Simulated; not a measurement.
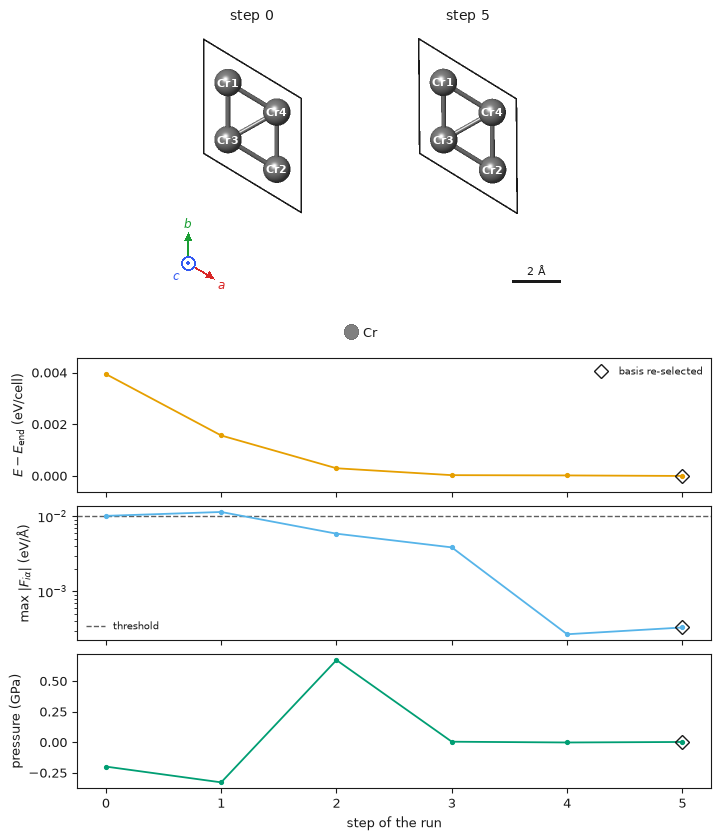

First and last geometry of a relaxation of a crystal of Cr (built on the O_12 type), with the history of the run. Style: ball-and-stick. Shown: the cell of the calculation, along the c axis.

Case: O type (C2/m, No. 12).

The calculation used DFT PBE, scalar-relativistic, plane waves, PAW. Settings: plane-wave cutoff 420 eV; k-point mesh 12 × 12 × 20; occupations gaussian; smearing width 0.1 eV; no spin polarisation; cell and atoms relaxed; force threshold 0.01 eV/Å; at most 80 steps.

Did the run converge, and what did it change?

Answer. It converged. After 4 accepted moves (5 points after the start) the energy has fallen by 3.9 meV per cell of the calculation. Largest force component: 0.01 eV/Å at the start, 0.00033 eV/Å at the end. Pressure: −0.20 GPa at the start and 0.00 GPa at the end. At 1 point the geometry stayed and the basis and grid were re-selected for the new cell (energy shift of less than 0.05 meV per cell of the calculation at most each time). The atoms keep their places relative to the cell (all moves are under 0.005 Å). The volume changes by −0.1 %, with a = b 4.830 → 4.851 Å (+0.4 %), c 2.368 → 2.366 Å (−0.1 %), γ 121.2° → 122.0°. Among the contacts that change: Cr3–Cr4 2.371 → 2.351 Å, Cr1–Cr2 2.442 → 2.424 Å, Cr1–Cr3 2.574 → 2.583 Å. The space group stays Cmme (No. 67).

The PBE cell relaxation behind this (4 atoms in its input) needed 34 s of wall time on 4 threads (processor not recorded). The program was a development build.
